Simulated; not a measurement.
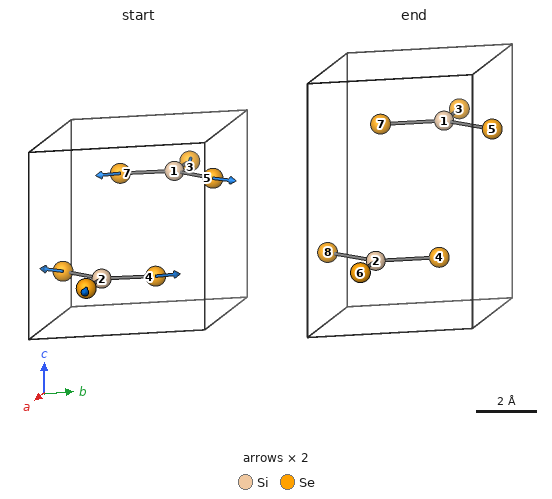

The structure of crystalline SiSe3 (a generated structure, set up in P6_3/m) before (left) and after (right) a relaxation, at one scale. The blue arrows give the displacements (the part carried along by the change of the cell is left out), magnified 2 times.

Style: ball-and-stick. Shown: the cell of the calculation, reduced to other axes, slightly off an axis. Lengths and directions refer to the drawn axes.

All numbers below come from DFT, PAW plane waves, PBE.

Input
```yaml
crystal:
  lattice:
    - [3.087372, 5.347483, 0.0]
    - [-3.087372, 5.347483, 0.0]
    - [0.0, 0.0, 6.408528]
  atoms:
    - { symbol: Si, position: [0.6667, 0.6666, 0.25] }
    - { symbol: Si, position: [0.3334, 0.3333, 0.75] }
    - { symbol: Se, position: [0.35498, 0.96175, 0.25] }
    - { symbol: Se, position: [0.03825, 0.31673, 0.75] }
    - { symbol: Se, position: [0.68327, 0.35498, 0.25] }
    - { symbol: Se, position: [0.64502, 0.03825, 0.75] }
    - { symbol: Se, position: [0.96175, 0.68327, 0.25] }
    - { symbol: Se, position: [0.31673, 0.64502, 0.75] }
  symmetry: { tolerance: 0.0003 }
kpoints:
  mp_grid: { grid: [6, 6, 4], shift: [0, 0, 0] }
magnetization:
  spin_polarized: false
scf:
  occupations: { method: cold, width: 0.2773 }
hamiltonian:
  pseudopotentials: { kind: paw }
  xc: pbe
basis:
  ecutwfc: 420
output:
  forces: true
  stress: true
  eigenvalues: true
relax:
  max_steps: 40
  cell: {}
  f_tol: 0.02
  max_displacement: 0.3
```

Run as
```bash
dft run input.yaml --threads 1 --pin off --max-ram 2560MiB --backend cpu --events-out ev --progress --plain --runs-dir out
```

### Summarise the run.

The largest moves relative to the cell, 0.48 Å, are those of Se3, Se4, Se5, Se6, Se7 and Se8. Se7 goes along [1 −3 0]. Si stays in place. The volume changes by +19.5 %, with a = b 6.175 → 5.796 Å (−6.1 %), c 6.409 → 8.690 Å (+35.6 %). Some distances before and after: Se3–Se5 3.864 → 3.121 Å, Se3–Se5 (another image) 3.248 → 3.862 Å, Se3–Se5 (another image) 3.609 → 3.120 Å, Si1–Se3 1.875 → 2.230 Å. The space group stays P6_3/m (No. 176). After 12 accepted moves (15 points after the start) the energy has fallen by 1090 meV per atom. Largest force component: 10 eV/Å at the start, 0.00043 eV/Å at the end. The pressure goes from 29.66 to 0.01 GPa. The line search rejected the trial step at point 6 of the run, counted from 0. At 2 points the geometry stayed and the basis and grid were re-selected for the new cell (energy shift of 3.9 meV per atom at most each time). The run took roughly 3 core-minutes on a shared host.
